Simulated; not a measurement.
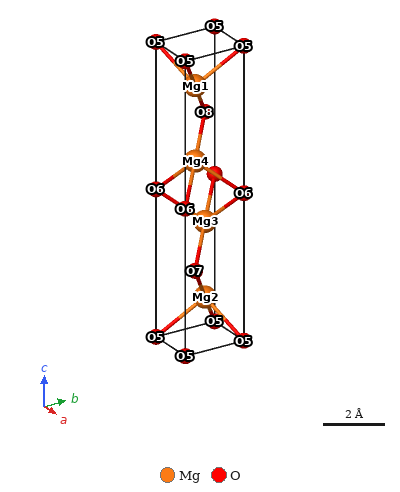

The structure as given in the input (ball-and-stick view of the cell of the calculation, seen slightly off an axis; atoms are numbered from 1 in the order of the input). Near neighbours in the crystal (not all of them lie inside the picture): Mg has 6 O at 2.12 to 2.15 Å; O has 6 Mg at 2.12 to 2.15 Å.

# Run report: MgO, band-structure calculation

MgO (P6₃/mmc, 8 atoms in the cell), computed with DFT PBE, scalar-relativistic, plane waves, PAW, no spin polarisation.

The structure was made by a generator, so it may or may not be a known phase. Figures and captions count atoms from 1; the log counts them from 0 in places.

The program's output
```
scf.n_extra_bands = 20 over 32 filled bands (N_el = 64.0): the run solves 52 bands
Engine: dft, aarch64-unknown-linux-gnu
Pseudopotentials: kind: paw
Pseudopotential: Mg, paw, valence charge 10, recommended cutoff 420 eV (normal), Mg.paw
Pseudopotential: O, paw, valence charge 6, recommended cutoff 420 eV (normal), O.paw
Functional definition: PBE
  parameter kappa = 0.804
  parameter beta = 0.06672455060314922
  exchange = pbe_x(kappa = kappa, mu = beta*pi^2/3)
  correlation = pbe_c(beta = beta)
Crystal: 8 atoms, lattice volume = 77.608 Å³
Basis set: ecut = 420 eV, 1497 PW (Γ), exchange–correlation on 40×40×144 points (8 copies of the dense FFT grid, shifted against one another)
Bands: 52, of which v1, the nominal top of the filled ones, is band 32 counted from 1 (31 counted from 0)
Symmetry: 24 space group operations
Space group: P63/mmc (ITA 194), of the structure as read, at distance tolerance 4.3e-5 Å
k-points: 57 of 576
Non-local potential: Mg, projectors of the file, l = 0: 3, l = 1: 2, l = 2: 1
Non-local potential: O, projectors of the file, l = 0: 2, l = 1: 2, l = 2: 1
PAW form: soft (Blöchl's): semilocal exchange-correlation on the pseudo side does not see the compensation charge
PAW one-centre angular grid: Mg, 110 points (default); XC on 64 Gauss nodes
PAW one-centre angular grid: O, 110 points (default); XC on 64 Gauss nodes
Initial density: superposition of atomic densities (neutral atoms: chi_scale 0, normalization atom), corrected by the library's trained network
Initial wavefunctions: pseudopotential atomic-orbital guess
Functional: x = pbe(κ = 0.804, μ = 0.2195149727645171), c = pbe(β = 0.06672455060314922)
SCF iter   1: F=—  HF=-9975.949984 eV  |F-HF|=—  |Δ(HF+E_count)|=         —  Δρ=1.14e-3  dr2=5.77e-4  ethr=1.77e-3  ⟨swp⟩=6.1  Hψ=13233  notcnv=0  defer=379
preconditioner: auto → Resta (q_TF=auto, 2.642 Å⁻¹)  ε∞=2.5  [insulator: Δε(μ)=4.158 eV  Ē_g=19.368 eV  σ=0.020 eV  W_gap=1.00  n_scr=26 (ndim 8)  ℏωp=23.8 eV  f_vac=0.000  D(μ)=0.00/eV (n_scr^D=0)  ε∞_Penn≈2.5]
SCF iter   2: F=—  HF=-9975.949883 eV  |F-HF|=—  |Δ(HF+E_count)|=   1.01e-4  Δρ=5.31e-4  dr2=1.24e-4  ethr=9.02e-7  ⟨swp⟩=2.3  Hψ=5313  notcnv=0  defer=624
SCF iter   3: F=—  HF=-9975.950056 eV  |F-HF|=—  |Δ(HF+E_count)|=   1.72e-4  Δρ=1.00e-4  dr2=3.90e-6  ethr=1.93e-7  ⟨swp⟩=2.0  Hψ=2912  notcnv=0  defer=624
SCF iter   4: F=—  HF=-9975.949995 eV  |F-HF|=—  |Δ(HF+E_count)|=   6.01e-5  Δρ=2.78e-5  dr2=4.92e-7  ethr=6.10e-9  ⟨swp⟩=2.0  Hψ=3711  notcnv=0  defer=624
iter 5 did not close the SCF: its close was put off for the readings that it lacked (scf_convergence_deferred on its scf_iter line)
SCF iter   5: F=-9975.949996 eV  HF=-9975.949996 eV  |F-HF|=1.01e-8  |Δ(HF+E_count)|=   1.62e-7  Δρ=6.02e-6  dr2=3.53e-8  ethr=7.69e-10  ⟨swp⟩=2.0  Hψ=2723  notcnv=0  defer=624
SCF iter   6: F=-9975.949996 eV  HF=-9975.949996 eV  |F-HF|=2.61e-9  |Δ(HF+E_count)|=   4.97e-9  Δρ=1.96e-6  dr2=3.26e-9  ethr=5.51e-11  ⟨swp⟩=12.8  Hψ=20284  notcnv=0
SCF 1 converged in 6 iterations: F = -9975.949996 eV  dr2 = 3.26e-9
  greatest PAW one-centre occupation: 1.000 electrons in one spin orbital (limit 2), on the Mg atom at site 3 (counted from 0), in its partial waves of l = 0
```

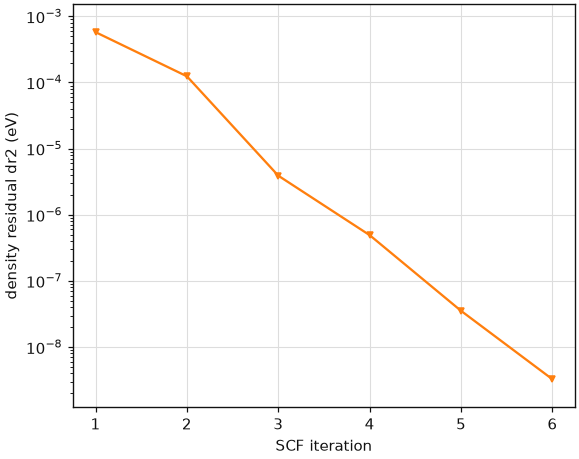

Convergence of the self-consistent field: density residual dr2 against the SCF iteration. The residual falls at every step.

```
NSCF: frozen V_eff on 129 k-points
NSCF: frozen V_eff on 148 k-points
SCF converged after 6 iterations
Free energy (F): -9975.949996 eV
Harris-Foulkes:  -9975.949996 eV  (|F-HF|=2.61e-9)
Internal energy: -9975.949996 eV  (E = F + TS)
E sigma→0 (E₀):  -9975.949996 eV
Fermi energy:    9.959569 eV
--- Per-component energies (eV) ---
  E_band       = -1204.290259
  E_kinetic    = 1019.226190
  E_local      = -6534.637213  (includes V_loc(G=0)·N_el)
  E_nonlocal   = 571.079360
  E_hartree    = 2264.462286
  E_xc         = -419.880768
  E_vxc        = -537.978079  (∫ρ·V_xc dr)
  E_paw        = -1800.361366  (= ΣΔE_a)
  E_vpaw       = -250.914108  (= ΣTr[D̂ρ^β])
  E_aug_tail   = 0.009857  (compensation charges beyond the density's cutoff)
  E_ewald      = -5075.848342
  E_smearing   = -0.000000  (= −TS)
  E_closure    = -0.000000  (closes the sum)
  Σ components = -9975.949996   (vs F -9975.949996, Δ=0.00e0)
--- Forces (eV/Å), atoms counted from 1 ---
  atom   1  Mg     0.00000000    -0.00000000     0.00042014
  atom   2  Mg    -0.00000000     0.00000000    -0.00042014
  atom   3  Mg     0.00000000     0.00000000     0.00042014
  atom   4  Mg     0.00000000    -0.00000000    -0.00042014
  atom   5  O      0.00000000    -0.00000000     0.00000000
  atom   6  O      0.00000000     0.00000000     0.00000000
  atom   7  O      0.00000000     0.00000000     0.00000000
  atom   8  O      0.00000000    -0.00000000     0.00000000
  max |Σ_I F_I| component: 4.63e-18 eV/Å
--- Stress (GPa, compression-positive) ---
        0.010612       0.000000       0.000000
        0.000000       0.010612       0.000000
        0.000000       0.000000       0.042309
  P = ⅓ Tr σ = 0.0212 GPa (0.212 kbar)
--- Band table (eV; the first three rows and the last of 57) ---
  k-point 0: bands = ["-64.8480", "-64.8441", "-64.8394", "-64.8355", "-31.6759", "-31.6361", "-31.5945", "-31.5741", "-31.5741", "-31.5702", "-31.5702", "-31.5660", "-31.5660", "-31.5621", "-31.5621", "-31.5541", "-9.4498", "-9.1264", "-8.6024", "-8.1932", "3.1118", "4.7848", "5.1045", "7.0749", "7.0749", "7.1744", "7.1744", "7.5063", "7.7593", "7.7593", "7.8761", "7.8761", "12.0430", "14.3341", "14.5662", "15.5782", "19.5323", "19.5517", "20.0283", "21.7545", "23.5720", "23.5720", "24.0202", "24.0202", "24.2233", "24.2233", "24.6975", "24.6975", "26.9122", "26.9122", "27.0665", "27.3879"]
  k-point 1: bands = ["-64.8475", "-64.8449", "-64.8385", "-64.8359", "-31.6719", "-31.6454", "-31.5850", "-31.5737", "-31.5737", "-31.5711", "-31.5711", "-31.5651", "-31.5651", "-31.5625", "-31.5625", "-31.5582", "-9.4163", "-9.1982", "-8.5183", "-8.2395", "3.2419", "4.1932", "5.7788", "7.0878", "7.0878", "7.1575", "7.1575", "7.2371", "7.7788", "7.7788", "7.8610", "7.8610", "12.3086", "13.7126", "15.0279", "15.5351", "19.4543", "19.4929", "20.3408", "21.4997", "23.6338", "23.6338", "23.9645", "23.9645", "24.2488", "24.2488", "24.5928", "24.5928", "27.1022", "27.1022", "27.3259", "27.4710"]
  k-point 2: bands = ["-64.8464", "-64.8464", "-64.8370", "-64.8370", "-31.6607", "-31.6607", "-31.5726", "-31.5726", "-31.5726", "-31.5726", "-31.5696", "-31.5696", "-31.5636", "-31.5636", "-31.5636", "-31.5636", "-9.3228", "-9.3228", "-8.3635", "-8.3635", "3.6171", "3.6171", "6.5829", "6.5829", "7.1208", "7.1208", "7.1208", "7.1208", "7.8222", "7.8222", "7.8222", "7.8222", "12.9481", "12.9481", "15.3740", "15.3740", "19.4292", "19.4292", "20.9278", "20.9278", "23.7941", "23.7941", "23.7941", "23.7941", "24.3918", "24.3918", "24.3918", "24.3918", "27.4343", "27.4343", "27.4343", "27.4343"]
  k-point 56: bands = ["-64.8397", "-64.8397", "-64.8313", "-64.8313", "-31.6428", "-31.6428", "-31.6190", "-31.6190", "-31.6175", "-31.6175", "-31.6013", "-31.6013", "-31.6006", "-31.6006", "-31.5615", "-31.5615", "-8.2146", "-8.2146", "-7.6904", "-7.6904", "4.1706", "4.1706", "4.6638", "4.6638", "4.7659", "4.7659", "5.3303", "5.3303", "6.4211", "6.4211", "6.6264", "6.6264", "17.5531", "17.5531", "18.1059", "18.1059", "19.2014", "19.2014", "19.6376", "19.6376", "19.6743", "19.6743", "19.9942", "19.9942", "22.9270", "22.9270", "24.8070", "24.8070", "26.4616", "26.4616", "28.7093", "28.7093"]
--- Löwdin populations: 8 sites ---
  site symbol       q [e]
     0     Mg      8.4709
     1     Mg      8.4709
     2     Mg      8.4709
     3     Mg      8.4709
     4      O      7.3849
     5      O      7.3849
     6      O      7.3776
     7      O      7.3776
  spilling = 0.009239 (of n_electrons = 64.000000)
--- Bader charges: 8 sites ---
  site symbol  charge [e]  shift [e]
     0     Mg      1.7112     0.0039
     1     Mg      1.7112     0.0039
     2     Mg      1.7112     0.0039
     3     Mg      1.7112     0.0039
     4      O     -1.7202     0.0044
     5      O     -1.7202     0.0044
     6      O     -1.7022     0.0034
     7      O     -1.7022     0.0034
  estimated error of the sums over rays = 1.9e-4 e
```

File populations.tsv
```
# site	symbol	l	j	q
# orbitals = lowdin
# n_electrons = 64.000000
# spilling = 0.009239
0	Mg	0_2S	-	1.995569
0	Mg	0_3S	-	0.475597
0	Mg	1_2P	-	5.999779
1	Mg	0_2S	-	1.995569
1	Mg	0_3S	-	0.475597
1	Mg	1_2P	-	5.999779
2	Mg	0_2S	-	1.995569
2	Mg	0_3S	-	0.475597
2	Mg	1_2P	-	5.999779
3	Mg	0_2S	-	1.995569
3	Mg	0_3S	-	0.475597
3	Mg	1_2P	-	5.999779
4	O	0_2S	-	1.852369
4	O	1_2P	-	5.532546
5	O	0_2S	-	1.852369
5	O	1_2P	-	5.532546
6	O	0_2S	-	1.859584
6	O	1_2P	-	5.517970
7	O	0_2S	-	1.859584
7	O	1_2P	-	5.517970
```

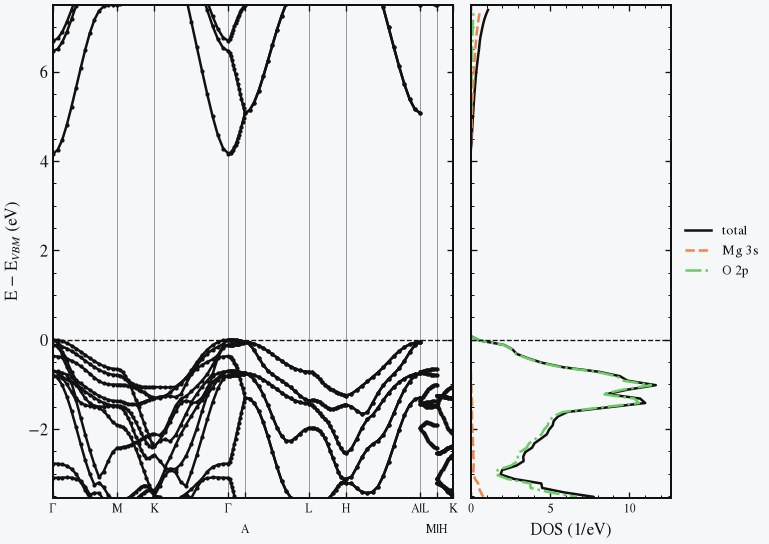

Band structure along Γ–M–K–Γ–A–L–H–A|L–M|H–K and density of states (projected on Löwdin-orthogonalised atomic shells), with energies from the valence-band top. There is a gap of 4.17 eV on this path, direct, at Γ.

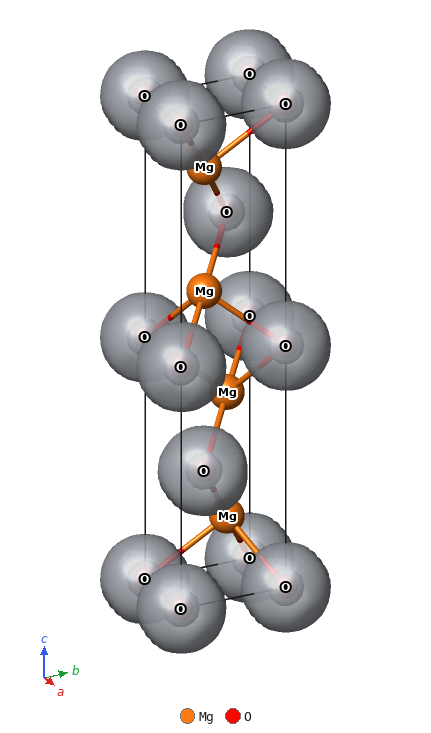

Isosurface of the ELF at 0.7 (grey), seen slightly off an axis. Core shells and regions of very low density are left out. Sticks mark near contacts. The outline is the cell set on symmetry axes. Profiles from the grid: Mg–O (2.12 Å): the ELF is about 0.35 at the midpoint, which marks ionic bonding with no shared pair. Core electrons are frozen (PAW), so the fields are smoothed inside the atomic spheres.

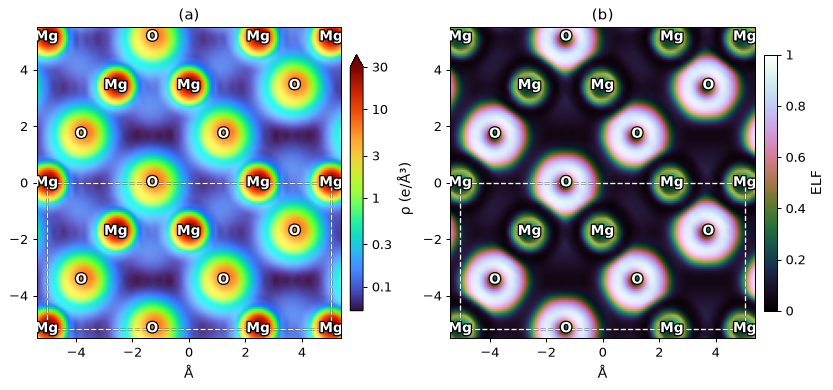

(a) valence charge density (pseudo); (b) ELF on the (110) plane of the conventional cell. The section cuts through Mg and O sites. Mg–O (2.12 Å): ρ at the midpoint is about 0.33 e/Å³; the ELF is about 0.35 at the midpoint (a closed-shell, largely ionic contact). Away from the nuclei the density in this plane falls to 0.05 e/Å³ at its lowest.

This output came from the following input.

Input
```yaml
crystal:
  lattice:
    - [2.981992037, 0.0, 0.0]
    - [-1.4909960185, 2.5824808579, 0.0]
    - [0.0, 0.0, 10.0777084887]
  atoms:
    - { symbol: Mg, position: [0.6666666667, 0.3333333333, 0.8780532827] }
    - { symbol: Mg, position: [0.3333333333, 0.6666666667, 0.1219467173] }
    - { symbol: Mg, position: [0.3333333333, 0.6666666667, 0.3780532827] }
    - { symbol: Mg, position: [0.6666666667, 0.3333333333, 0.6219467173] }
    - { symbol: O, position: [0.0, 0.0, 0.0] }
    - { symbol: O, position: [0.0, 0.0, 0.5] }
    - { symbol: O, position: [0.6666666667, 0.3333333333, 0.25] }
    - { symbol: O, position: [0.3333333333, 0.6666666667, 0.75] }
basis:
  ecutwfc: 420
kpoints:
  mp_grid: { grid: [12, 12, 4] }
  band_path:
    path:
      - [[0.0, 0.0, 0.0], [0.5, 0.0, 0.0], [0.33333333, 0.33333333, 0.0], [0.0, 0.0, 0.0], [0.0, 0.0, 0.5], [0.5, 0.0, 0.5], [0.33333333, 0.33333333, 0.5], [0.0, 0.0, 0.5]]
      - [[0.5, 0.0, 0.5], [0.5, 0.0, 0.0]]
      - [[0.33333333, 0.33333333, 0.5], [0.33333333, 0.33333333, 0.0]]
    npoints: 14
hamiltonian:
  xc: pbe
scf:
  occupations: { method: gaussian, width: 0.02 }
  n_extra_bands: 20
output:
  forces: true
  stress: true
  eigenvalues: true
  populations: true
  dos: { projected: true, de: 0.02, nscf_kmesh: { grid: [18, 18, 6] } }
  bader: true
  write_density: true
  write_potential: true
  elf: true
  volumetric_format: npy
```

Launched with:
```bash
dft run input.yaml --threads 1 --pin off --max-ram 2560MiB --backend cpu --events-out ev --progress --plain --runs-dir out
```

Results in brief

```tsv
quantity	value
outcome	converged
space group (tolerance 0.01 Å)	P6₃/mmc (194)
electrons treated	64
free energy	−9975.9500 eV
Fermi energy	9.960 eV
gap on the k-point mesh	4.17 eV
gap on the band path	4.17 eV
pressure	0.02 GPa
largest force (length of the vector)	under 0.001 eV/Å
hardware	1 thread of Arm Neoverse N1, 24 GiB of memory available, shared host
wall time	2.2 min
peak memory	0.55 GiB
```
